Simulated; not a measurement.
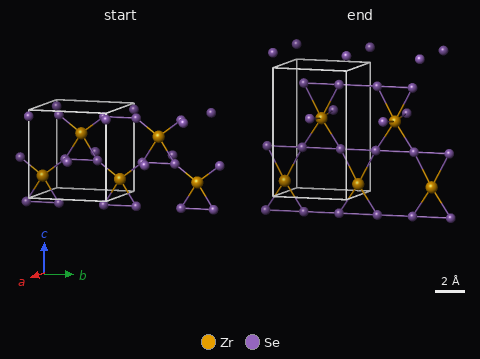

The structure of crystalline ZrSe3 (a generated structure, set up in Amm2) (coarse preliminary run) before (left) and after (right) a relaxation, at one scale.

Style: ball-and-stick. Shown: the conventional cell (2 times the calculation's cell), repeated 1 × 2 × 1 with one cell outlined, slightly off an axis. Lengths and directions refer to the drawn axes.

Method: DFT PBE, scalar-relativistic, plane waves, PAW. Settings: plane-wave cutoff 420 eV; k-point mesh 4 × 4 × 4; occupations gaussian; smearing width 0.1 eV; no spin polarisation; cell and atoms relaxed; force threshold 0.04 eV/Å; at most 70 steps.

Q: Describe what moved and what it gained.

A: The largest move relative to the cell is that of a Se atom, 1.75 Å along +c. Largest moves by element: Se 1.75 Å, Zr 1.01 Å. The drawn cell changes as follows: a 6.087 → 5.158 Å (−15.3 %), b 5.843 → 5.549 Å (−5.0 %), c 6.344 → 9.260 Å (+46.0 %); the volume changes by +17.4 %. Among the contacts that change: Se–Se 3.206 → 4.631 Å, Se–Zr 3.487 → 2.594 Å, Se–Se 3.389 → 2.657 Å, Se–Zr 2.111 → 2.803 Å. New near contacts form: Se–Zr (3.49 → 2.59 Å). Among the angles between lasting bonds that change: Se–Zr–Se 106.8° → 56.6°, Zr–Se–Se 143.4° → 118.3°, Se–Zr–Se 93.9° → 117.9°. The space group stays Amm2 (No. 38). After 18 accepted moves (22 points after the start) the energy has fallen by 2015 meV per atom. The largest force component goes from 3 to 0.036 eV/Å. The pressure goes from 32.49 to 0.01 GPa. The line search rejected the trial steps at points 15, 18 of the run, counted from 0. At 2 points the geometry stayed and the basis and grid were re-selected for the new cell (energy shift of 24.0 meV per atom at most each time).

The PBE cell relaxation behind this (4 atoms in its input) needed 4.1 min of wall time on one thread of AMD EPYC 7R43 (Zen 3), with a peak memory of 0.46 GiB. Launch command: `dft run input.yaml --threads 1 --pin off --max-ram 2560MiB --backend cpu --events-out ev --progress --plain --runs-dir out`. The host was shared with other jobs. The program was a development build.
